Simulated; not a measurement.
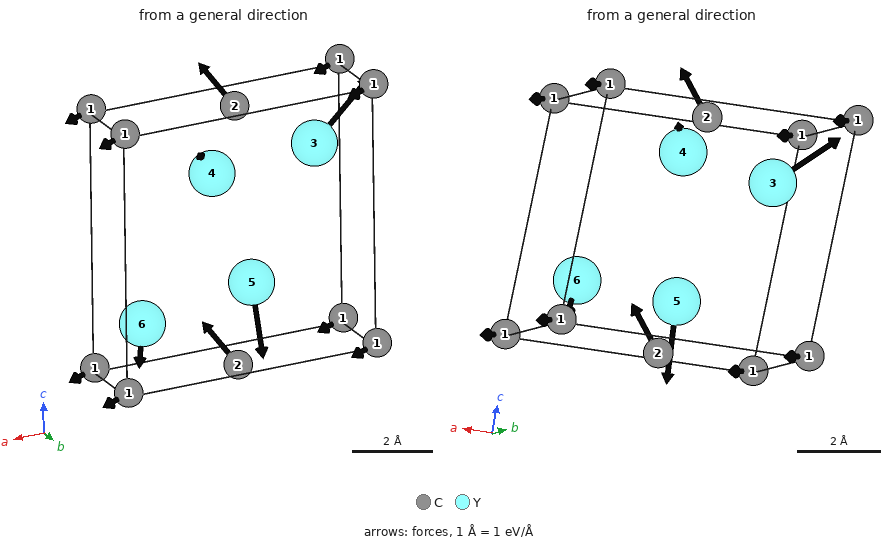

Structure drawing (spheres-only), viewed from two general directions. The frame is the simulation cell; atoms at its boundary are shown with their periodic copies. The arrows are the computed forces on the atoms.

System: Y$_{2}$C. Method used: DFT, PAW plane waves, PBE, spin-orbit. It ran with wavefunction cutoff 420 eV, a 3×5×3 k-point grid, Fermi-Dirac smearing of 0.1 eV, no moments seeded, so the run stays non-magnetic, spinor wavefunctions.

Are the atoms in equilibrium?

Answer. No. The atoms still feel forces of up to about 1.6 eV/Å, far above a usual threshold of 0.01 to 0.03 eV/Å.

The model is a generated cell, made by putting these elements into a known structure type (the compound may or may not exist in this form), with the atoms shaken; its atoms and cell weren't optimised. It went into a calculation with the program.

Run time: the run behind this (6 atoms in its input) needed 16 s on 2 threads (processor not recorded). The program was a development build.
